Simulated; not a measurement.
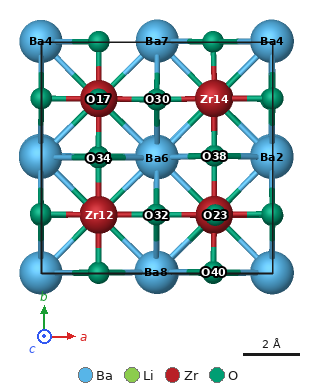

This is the input geometry for a relaxation of a defect cell of composition Ba$_{8}$LiZr$_{7}$O$_{24}$. The picture is a ball-and-stick view of the cell of the calculation (origin shifted), seen along the c axis.

Computed with DFT, PBEsol, PAW, plane waves.

Input file:
```yaml
crystal:
  lattice:
    - [8.361961, 0.000000, 0.000000]
    - [0.000000, 8.361961, 0.000000]
    - [0.000000, 0.000000, 8.361961]
  atoms:
    - { symbol: Ba, position: [0.998942, 0.005695, 0.003183] }
    - { symbol: Ba, position: [0.999167, 0.997250, 0.497788] }
    - { symbol: Ba, position: [0.998159, 0.499985, 0.003749] }
    - { symbol: Ba, position: [0.000982, 0.498474, 0.503751] }
    - { symbol: Ba, position: [0.501030, 0.002318, 0.999235] }
    - { symbol: Ba, position: [0.503437, 0.995683, 0.494303] }
    - { symbol: Ba, position: [0.503826, 0.500132, 0.002200] }
    - { symbol: Ba, position: [0.498425, 0.501835, 0.499833] }
    - { symbol: Li, position: [0.251443, 0.250966, 0.245058], spin: 0.143 }
    - { symbol: Zr, position: [0.251110, 0.251127, 0.752668] }
    - { symbol: Zr, position: [0.248850, 0.750547, 0.254648] }
    - { symbol: Zr, position: [0.251264, 0.748081, 0.751682] }
    - { symbol: Zr, position: [0.751785, 0.253116, 0.249257] }
    - { symbol: Zr, position: [0.747728, 0.251825, 0.751457] }
    - { symbol: Zr, position: [0.749428, 0.746790, 0.253654] }
    - { symbol: Zr, position: [0.750805, 0.750461, 0.749040] }
    - { symbol: O, position: [0.249746, 0.248151, 0.997189], spin: 0.143 }
    - { symbol: O, position: [0.247607, 0.246575, 0.504133], spin: 0.143 }
    - { symbol: O, position: [0.249547, 0.747797, 0.999122] }
    - { symbol: O, position: [0.247022, 0.750513, 0.500540] }
    - { symbol: O, position: [0.748105, 0.251597, 0.999204] }
    - { symbol: O, position: [0.750394, 0.246935, 0.502651] }
    - { symbol: O, position: [0.754814, 0.748162, 0.995159] }
    - { symbol: O, position: [0.750305, 0.750741, 0.501220] }
    - { symbol: O, position: [0.995055, 0.248748, 0.252119], spin: 0.143 }
    - { symbol: O, position: [0.002564, 0.252100, 0.752171] }
    - { symbol: O, position: [0.001937, 0.746696, 0.252283] }
    - { symbol: O, position: [0.999963, 0.753516, 0.755218] }
    - { symbol: O, position: [0.502118, 0.246262, 0.250236], spin: 0.143 }
    - { symbol: O, position: [0.501505, 0.247579, 0.748547] }
    - { symbol: O, position: [0.499913, 0.750894, 0.248068] }
    - { symbol: O, position: [0.499527, 0.749906, 0.750357] }
    - { symbol: O, position: [0.248987, 0.001314, 0.249526], spin: 0.143 }
    - { symbol: O, position: [0.249506, 0.996513, 0.750604] }
    - { symbol: O, position: [0.249752, 0.500546, 0.250506], spin: 0.143 }
    - { symbol: O, position: [0.250703, 0.497320, 0.749440] }
    - { symbol: O, position: [0.750667, 0.004158, 0.250613] }
    - { symbol: O, position: [0.750019, 0.004203, 0.747232] }
    - { symbol: O, position: [0.745308, 0.497019, 0.248303] }
    - { symbol: O, position: [0.745884, 0.502953, 0.747956] }
  symmetry: { detect: false }
kpoints:
  mp_grid: { grid: [1, 1, 1], shift: [0.25, 0.25, 0.25] }
hamiltonian:
  xc: pbesol
magnetization:
  spin_polarized: true
  initial_magnetization: 1
  spin_locking: { lock_magnetization: hard }
scf:
  occupations: { method: fermi_dirac, width: 0.01 }
relax:
  f_tol: 0.03
  max_steps: 80
  escape_saddle: false
  adjacent_minimum: "off"
output:
  forces: true
  eigenvalues: true
  populations: true
```

Run as
```bash
dft run in.yaml --threads 8 --pin off --max-ram 118750MiB --runs-dir r --events-out ev --progress --plain --backend cuda --devices 0, --max-vram 170GiB
```

### Where does the relaxation end?

The atom that moves furthest is Ba6 (0.16 Å roughly along [−1 1 0]). Largest moves by element: Ba 0.16 Å, O 0.08 Å, Li 0.05 Å, Zr 0.04 Å. The lattice vectors keep their values. Among the contacts that change: Ba8–O18 2.993 → 2.834 Å, Ba3–O23 2.907 → 3.066 Å, Ba6–O18 2.997 → 2.841 Å, Ba7–O40 2.936 → 3.074 Å. Among the angles between lasting bonds that change: Ba6–O20–Ba8 88.4° → 93.9°, Ba6–O33–Li9 91.2° → 85.8°, Ba2–O20–Ba6 91.4° → 86.1°. Over 7 geometry steps the energy falls by 0.616 eV per cell of the calculation. The largest force component goes from 1.1 to 0.02 eV/Å.

History of the run:

| step | E − E(0), meV/atom | largest force component, eV/Å |
| --- | --- | --- |
| 0 | 0.00 | 1.1076 |
| 1 | -12.95 | 0.4109 |
| 2 | -13.76 | 0.2466 |
| 3 | -15.10 | 0.1403 |
| 4 | -15.25 | 0.0847 |
| 5 | -15.34 | 0.0676 |
| 6 | -15.38 | 0.0384 |
| 7 | -15.40 | 0.0200 |

The structure at the end:

```
Ba Li Zr O
1.0
     8.36196    0.00000    0.00000
     0.00000    8.36196    0.00000
     0.00000    0.00000    8.36196
Ba Li Zr O
8 1 7 24
Direct
  0.00715 0.00724 0.00785
  0.00921 0.00909 0.49023
  0.00897 0.48975 0.00961
  0.01065 0.49114 0.49182
  0.48967 0.00893 0.00974
  0.49084 0.01055 0.49166
  0.49134 0.49115 0.01129
  0.49288 0.49264 0.49351
  0.24986 0.24997 0.25025
  0.25009 0.24997 0.75069
  0.25003 0.74993 0.25045
  0.25006 0.74993 0.75042
  0.75006 0.24999 0.25056
  0.75006 0.24987 0.75051
  0.74999 0.75000 0.25054
  0.75004 0.74994 0.75043
  0.24639 0.24626 0.99445
  0.25346 0.25314 0.50636
  0.24942 0.74713 0.99982
  0.25004 0.75218 0.50079
  0.74735 0.25039 0.99990
  0.75219 0.24918 0.50087
  0.74989 0.74907 0.00053
  0.74964 0.75050 0.49994
  0.99397 0.24675 0.24609
  0.99942 0.25034 0.74880
  0.99939 0.74687 0.25003
  0.00021 0.74873 0.74941
  0.50582 0.25302 0.25487
  0.50044 0.24912 0.75153
  0.50034 0.75272 0.24922
  0.49964 0.75042 0.75062
  0.24523 0.99374 0.24589
  0.24926 0.99936 0.74877
  0.25471 0.50577 0.25478
  0.25022 0.50034 0.75137
  0.74879 0.99942 0.24955
  0.75050 0.00008 0.75054
  0.75052 0.50040 0.25037
  0.74961 0.49949 0.74984
```

After the run, drawn alike:

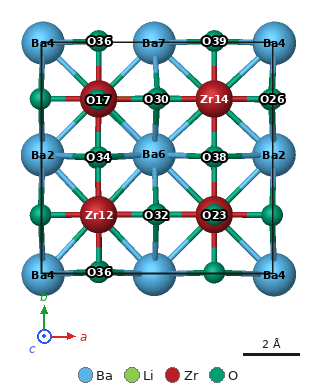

Limits of the set-up: the periodic images lie only 8.4 Å apart, so the values are limited by the cell's size.

The PBEsol relaxation behind this (40 atoms in its input) needed 9.7 s on one NVIDIA GB200 GPU, with 8 threads of Arm Neoverse V2. The host was shared with other jobs. The program was a development build.
